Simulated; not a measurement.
## Density-of-states calculation, with input and output: Ag₃Sn₂Bi₂Pb₅Te₁₂ (part 2 of 2)

Ag₃Sn₂Bi₂Pb₅Te₁₂ (P1, 24 atoms in the cell); DFT PBEsol, scalar-relativistic, plane waves, PAW, no spin polarisation; cutoff 420 eV, 4×5×3 k-mesh, Gaussian smearing of 0.1 eV. The structure was built on a prototype by a generator; it need not be a known phase. It belongs to a series of runs on one base structure; here: elements placed on the rock salt lattice with unlike neighbours, relaxed in part.

Geometry of the input (Å; fractional positions):
```
-6.3166  -6.3039  0.0568
-0.0127  6.2598  6.2432
-6.3154  6.3595  -6.3303
Ag 0.5207  0.0751  0.0047
Ag 0.1568  0.3079  0.3289
Ag 0.8007  0.6369  0.6481
Sn 0.9772  0.9934  0.9921
Sn 0.8371  0.1641  0.6664
Te 0.1657  0.3274  0.8362
Te 0.6790  0.3396  0.8235
Te 0.4974  0.4958  0.4985
Te 0.9915  0.5187  0.5247
Te 0.3046  0.6086  0.1917
Te 0.8372  0.6659  0.1708
Te 0.2319  0.8615  0.8650
Te 0.7060  0.8159  0.8064
Te 0.5098  0.0017  0.5077
Te 0.0093  0.0294  0.4848
Te 0.3297  0.1643  0.1692
Te 0.8071  0.1488  0.1496
Pb 0.3281  0.1630  0.6658
Pb 0.5047  0.5020  0.9951
Pb 0.0037  0.5050  0.9988
Pb 0.6601  0.8319  0.3303
Pb 0.1714  0.8267  0.3349
Bi 0.6416  0.3316  0.3269
Bi 0.3162  0.6690  0.6738
```

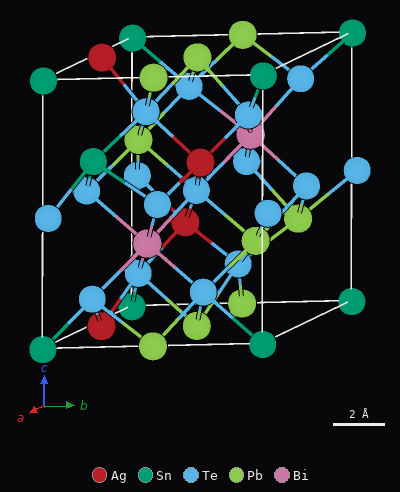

*The structure as given in the input (ball-and-stick view of the cell of the calculation, seen slightly off an axis). An atom can appear more than once, as a periodic image.*

### Output, continued
```
  k-point 1: bands = ["-81.9136", "-81.8755", "-81.7720", "-45.4807", "-45.4630", "-45.4250", "-45.3927", "-45.3673", "-45.3645", "-45.3576", "-45.2613", "-45.2480", "-27.3904", "-27.3884", "-27.3779", "-27.3774", "-27.3741", "-27.3696", "-27.3684", "-27.3612", "-27.3569", "-27.3482", "-27.3478", "-27.3418", "-27.3408", "-27.3283", "-27.3212", "-27.3060", "-27.2872", "-27.2623", "-27.2390", "-27.2259", "-27.2151", "-27.2090", "-27.1939", "-27.1918", "-27.1895", "-27.1834", "-27.1795", "-27.1527",
      "-27.1517", "-27.1471", "-27.1452", "-27.1388", "-27.1254", "-27.1239", "-27.1215", "-27.0963", "-27.0920", "-27.0918", "-27.0916", "-27.0835", "-27.0534", "-27.0507", "-27.0482", "-27.0359", "-27.0295", "-26.9371", "-26.9276", "-26.9276", "-26.9213", "-26.9209", "-26.9123", "-26.9060", "-26.9058", "-26.8974", "-26.8935", "-26.8698", "-26.8630", "-26.8423", "-26.8403", "-26.8373", "-13.9032", "-13.8881", "-13.8879", "-13.8813", "-13.8742", "-13.8685", "-13.8651", "-13.8619",
      "-13.8594", "-13.8461", "-12.1607", "-12.1406", "-12.1385", "-12.1321", "-12.1184", "-12.0298", "-12.0099", "-11.9993", "-11.9960", "-11.9829", "-7.5772", "-7.5422", "-7.5363", "-7.5309", "-7.5122", "-7.5084", "-7.5054", "-7.4977", "-7.4814", "-7.4777", "-7.4751", "-7.4708", "-7.4658", "-7.4582", "-7.4484", "-7.4432", "-7.4409", "-7.4355", "-7.4311", "-7.4246", "-7.4237", "-7.4135", "-7.4084", "-7.3950", "-7.3915", "-3.3818", "-3.0285", "-2.1055",
      "-1.9071", "-1.7836", "-1.6513", "-1.6080", "-1.5500", "-1.4939", "-1.4715", "-1.3892", "-1.3400", "-0.9391", "-0.2771", "0.4492", "0.6326", "1.2844", "1.7028", "1.9085", "2.4679", "3.0508", "4.4634", "4.5458", "4.6974", "4.8280", "4.9069", "4.9620", "5.0096", "5.1195", "5.1414", "5.2810", "5.3166", "5.3849", "5.4209", "5.4728", "5.5134", "5.5623", "5.5684", "5.6609", "5.6784", "5.7817", "5.8659", "5.9431",
      "6.2452", "6.3359", "6.3878", "6.5151", "6.5993", "6.7069", "6.7797", "6.8651", "6.9624", "7.1421", "7.2265", "7.2443", "7.4939", "7.6080", "7.7207", "7.8020", "7.9277", "8.0335", "8.1196", "8.2190", "8.2783", "8.4001", "8.4918", "8.7703", "8.9421", "9.0993", "9.2148", "9.3152", "9.3809", "9.6301", "9.7655", "10.0009", "10.2644", "10.4249", "10.5048", "10.5864", "10.6715", "10.8971", "11.3035", "11.4282",
      "11.6921"]
  k-point 2: bands = ["-81.9136", "-81.8755", "-81.7720", "-45.4807", "-45.4630", "-45.4250", "-45.3927", "-45.3673", "-45.3645", "-45.3576", "-45.2613", "-45.2480", "-27.3904", "-27.3884", "-27.3779", "-27.3774", "-27.3741", "-27.3696", "-27.3684", "-27.3612", "-27.3569", "-27.3482", "-27.3478", "-27.3418", "-27.3408", "-27.3283", "-27.3212", "-27.3060", "-27.2872", "-27.2623", "-27.2390", "-27.2259", "-27.2151", "-27.2090", "-27.1939", "-27.1918", "-27.1895", "-27.1834", "-27.1795", "-27.1527",
      "-27.1517", "-27.1471", "-27.1452", "-27.1388", "-27.1254", "-27.1239", "-27.1215", "-27.0963", "-27.0920", "-27.0918", "-27.0916", "-27.0835", "-27.0534", "-27.0507", "-27.0482", "-27.0359", "-27.0295", "-26.9371", "-26.9276", "-26.9276", "-26.9213", "-26.9209", "-26.9123", "-26.9060", "-26.9058", "-26.8974", "-26.8935", "-26.8698", "-26.8630", "-26.8423", "-26.8403", "-26.8373", "-13.9032", "-13.8881", "-13.8879", "-13.8813", "-13.8742", "-13.8685", "-13.8651", "-13.8619",
      "-13.8594", "-13.8461", "-12.1607", "-12.1406", "-12.1385", "-12.1321", "-12.1184", "-12.0298", "-12.0099", "-11.9993", "-11.9960", "-11.9829", "-7.5774", "-7.5427", "-7.5355", "-7.5309", "-7.5124", "-7.5082", "-7.5053", "-7.4976", "-7.4815", "-7.4782", "-7.4753", "-7.4700", "-7.4658", "-7.4582", "-7.4484", "-7.4432", "-7.4408", "-7.4360", "-7.4310", "-7.4245", "-7.4238", "-7.4135", "-7.4084", "-7.3950", "-7.3915", "-3.3871", "-2.8264", "-2.2642",
      "-2.1356", "-1.8446", "-1.7055", "-1.6539", "-1.5423", "-1.4946", "-1.4133", "-1.3743", "-1.2972", "-0.7803", "-0.3285", "0.7292", "0.9773", "1.1243", "1.4242", "1.9409", "2.3233", "3.1333", "4.4193", "4.4786", "4.6665", "4.8831", "4.9275", "4.9624", "5.0694", "5.1815", "5.2441", "5.2682", "5.3338", "5.3548", "5.4244", "5.4672", "5.5094", "5.5853", "5.6928", "5.7436", "5.7855", "5.8346", "5.9133", "6.1545",
      "6.2194", "6.3169", "6.4153", "6.5273", "6.5880", "6.6361", "6.7014", "6.7287", "6.8181", "6.8911", "7.0037", "7.1189", "7.3419", "7.5283", "7.6020", "7.7699", "7.8185", "7.9966", "8.0836", "8.1755", "8.2776", "8.3595", "8.4481", "8.5950", "8.7083", "8.8217", "8.9861", "9.1120", "9.3002", "9.9136", "9.9736", "10.2190", "10.5940", "10.7190", "10.9695", "11.1137", "11.2536", "11.2894", "11.5702", "11.6391",
      "11.7086"]
  k-point 30: bands = ["-81.9136", "-81.8755", "-81.7720", "-45.4807", "-45.4630", "-45.4250", "-45.3927", "-45.3673", "-45.3645", "-45.3576", "-45.2613", "-45.2480", "-27.3904", "-27.3884", "-27.3779", "-27.3774", "-27.3741", "-27.3696", "-27.3684", "-27.3612", "-27.3569", "-27.3482", "-27.3478", "-27.3418", "-27.3408", "-27.3283", "-27.3212", "-27.3060", "-27.2872", "-27.2623", "-27.2390", "-27.2259", "-27.2151", "-27.2090", "-27.1939", "-27.1918", "-27.1895", "-27.1834", "-27.1795", "-27.1527",
      "-27.1517", "-27.1471", "-27.1452", "-27.1388", "-27.1254", "-27.1239", "-27.1215", "-27.0963", "-27.0920", "-27.0918", "-27.0916", "-27.0835", "-27.0534", "-27.0507", "-27.0482", "-27.0359", "-27.0295", "-26.9371", "-26.9276", "-26.9276", "-26.9213", "-26.9209", "-26.9123", "-26.9060", "-26.9058", "-26.8974", "-26.8935", "-26.8698", "-26.8630", "-26.8423", "-26.8403", "-26.8373", "-13.9032", "-13.8881", "-13.8879", "-13.8813", "-13.8742", "-13.8685", "-13.8651", "-13.8619",
      "-13.8594", "-13.8461", "-12.1607", "-12.1406", "-12.1385", "-12.1321", "-12.1184", "-12.0298", "-12.0099", "-11.9993", "-11.9960", "-11.9829", "-7.5745", "-7.5401", "-7.5334", "-7.5305", "-7.5111", "-7.5078", "-7.5047", "-7.4947", "-7.4817", "-7.4803", "-7.4767", "-7.4712", "-7.4661", "-7.4582", "-7.4481", "-7.4444", "-7.4430", "-7.4369", "-7.4311", "-7.4247", "-7.4242", "-7.4154", "-7.4102", "-7.3951", "-7.3916", "-3.1533", "-2.9943", "-2.3114",
      "-2.1399", "-2.0975", "-1.7743", "-1.6308", "-1.5490", "-1.4649", "-1.4152", "-1.3743", "-1.2021", "-0.5964", "-0.5525", "0.9024", "1.2285", "1.3801", "1.5726", "1.6455", "2.3747", "2.7430", "4.5793", "4.7584", "4.8042", "4.8436", "4.9284", "5.0114", "5.1018", "5.1667", "5.1855", "5.2438", "5.2898", "5.3930", "5.4554", "5.4720", "5.5533", "5.6011", "5.6468", "5.7628", "5.7868", "5.8261", "5.9230", "5.9988",
      "6.0407", "6.1378", "6.2459", "6.4244", "6.5369", "6.5828", "6.7438", "6.8395", "6.9293", "6.9914", "7.0663", "7.1372", "7.2238", "7.3292", "7.4500", "7.5389", "7.7118", "7.7757", "7.8776", "8.0123", "8.2158", "8.2477", "8.3636", "8.5468", "8.6102", "8.7992", "8.9687", "9.1338", "9.3920", "10.0078", "10.2366", "10.5262", "10.7064", "10.8197", "10.8752", "11.1010", "11.2481", "11.4077", "11.6060", "11.7974",
      "11.8334"]
--- Löwdin populations: 24 sites ---
  site symbol       q [e]
     0     Ag     18.5562
     1     Ag     18.5791
     2     Ag     18.5581
     3     Sn     13.8768
     4     Sn     13.8657
     5     Te     16.0465
     6     Te     16.2383
     7     Te     16.2366
     8     Te     16.1997
     9     Te     16.2137
    10     Te     16.0568
    11     Te     16.1728
    12     Te     16.1660
    13     Te     16.0760
    14     Te     16.2235
    15     Te     16.1773
    16     Te     16.2285
    17     Pb     13.8319
    18     Pb     13.8319
    19     Pb     13.8359
    20     Pb     13.8387
    21     Pb     13.8381
    22     Bi     14.6508
    23     Bi     14.6592
  spilling = 0.002764 (of n_electrons = 377.000000)
```

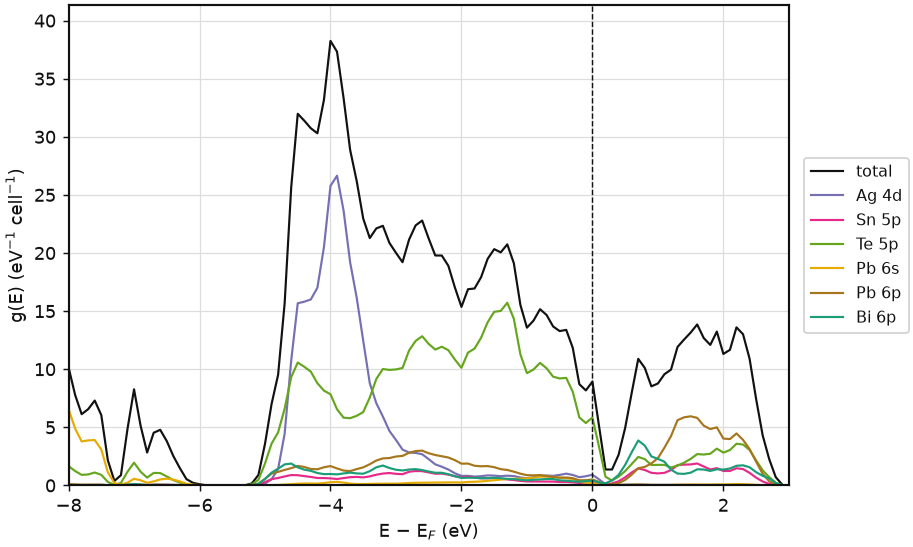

*Density of states (projected on Löwdin-orthogonalised atomic shells), with energies from the Fermi level.*

There are states at the Fermi level: a metal at this level of theory.

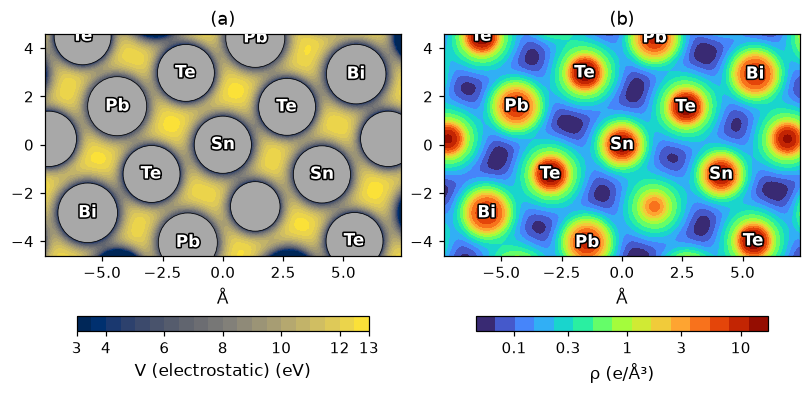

*(a) electrostatic potential energy of an electron; (b) valence electron density on the (111) plane of the conventional cell. Grey discs, where drawn, cover atomic cores.*

Te–Pb (3.15 Å): the density is about 0.23 e/Å³ at the midpoint. Away from the nuclei the density in this plane falls to 0.05 e/Å³ at its lowest. Outside the cores the potential energy rises away from the atoms and is highest about 2.2 Å from the nearest atoms; outside the discs it spans about 10 eV, and its zero is arbitrary. In a PAW calculation such maps are meaningful between the atoms, not at the nuclei.

A run of the PBEsol single point behind this (24 atoms in its input) took 3.6 min of wall time on 4 threads of Intel Xeon Platinum 8488C (Sapphire Rapids), with a peak memory of 6.4 GiB. Launch command: `dft run input.yaml --threads 4 --pin off --max-ram 9216MiB --backend cpu --events-out ev --progress --plain --runs-dir out`. The host was shared, so the time is rough. The program was a development build.
